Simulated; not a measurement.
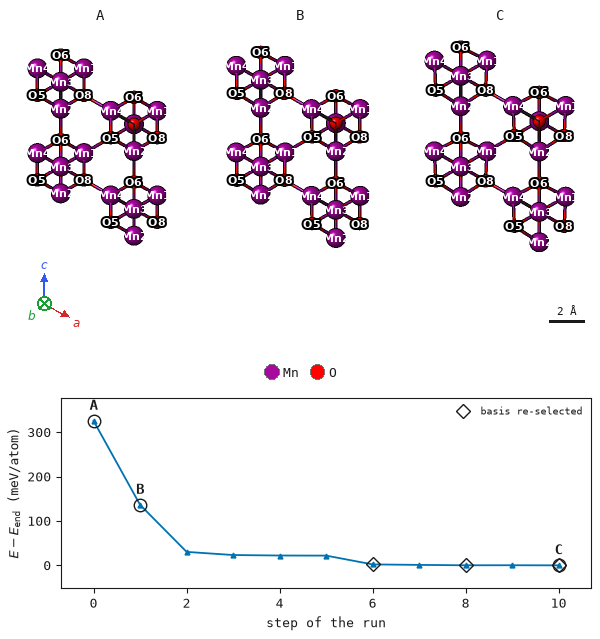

Frames of a relaxation of a crystal of MnO (a generated structure, set up in I-43m) (coarse preliminary run), marked on the history of the run. A ball-and-stick model of the cell of the calculation, seen along the b axis.

These are results of an electronic-structure code, DFT PBE, scalar-relativistic, plane waves, PAW, not measurements. Set-up: plane-wave cutoff 420 eV; k-point mesh 4 × 4 × 4; occupations gaussian; smearing width 0.1 eV; collinear spin; cell and atoms relaxed; force threshold 0.04 eV/Å; at most 70 steps.

Describe the path.

Answer. The energy falls by 326 meV per atom in 7 accepted moves (10 points after the start). The largest force component goes from 1.9 to 0.0015 eV/Å. Pressure: 24.67 GPa at the start and 0.05 GPa at the end. At 3 points the geometry stayed and the basis and grid were re-selected for the new cell (energy shift of 19.8 meV per atom at most each time). The largest moves relative to the cell, 0.100 Å, are those of Mn atoms. Largest moves by element: Mn 0.100 Å, O 0.004 Å. The drawn cell changes as follows: a = b = c 5.238 → 5.615 Å (+7.2 %); the volume changes by +23.2 %. Among the contacts that change: Mn–Mn 2.713 → 3.071 Å, Mn–O 1.919 → 2.114 Å, Mn–O 1.915 → 1.957 Å. Bond angles that change, for instance: O–Mn–O 90.0° → 86.7°, Mn–O–Mn 90.0° → 93.2°, Mn–O–Mn 125.3° → 123.0°. The space group stays I-43m (No. 217). Energy changes below include the shifts from bases selected anew. From step 0 to 1: Mn atoms move most (0.04 Å), volume +7.6 %, energy −189 meV per atom. From step 1 to 10: Mn atoms move most (0.06 Å), volume +14.4 %, energy −136 meV per atom.

```
step  E − E(0), meV/atom  largest force component, eV/Å  pressure, GPa  volume, Å³/atom                      note
   0                0.00                         1.9450          24.67           13.830                          
   1             -189.39                         1.2653          16.95           14.885                          
   2             -295.37                         0.2727          -2.55           17.112                          
   3             -302.47                         0.1055          -0.61           16.801                          
   4             -303.57                         0.0512          -0.02           16.672                          
   5             -303.79                         0.0017           0.07           16.638                          
   6             -323.60                         0.0043           1.75           16.638  same geometry, new basis
   7             -324.74                         0.0092           0.40           16.942                          
   8             -325.59                         0.0091           0.41           16.942  same geometry, new basis
   9             -325.50                         0.0015           0.05           17.032                          
  10             -325.74                         0.0015           0.05           17.032  same geometry, new basis
```

Time and hardware: the PBE cell relaxation behind this (8 atoms in its input) took 1.8 min (wall time) on one thread of Arm Neoverse V2, with a peak memory of 0.41 GiB. Launch command: `dft run input.yaml --threads 1 --pin off --max-ram 2560MiB --backend cpu --events-out ev --progress --plain --runs-dir out`. The host was shared, so the time is rough. The program was a development build.
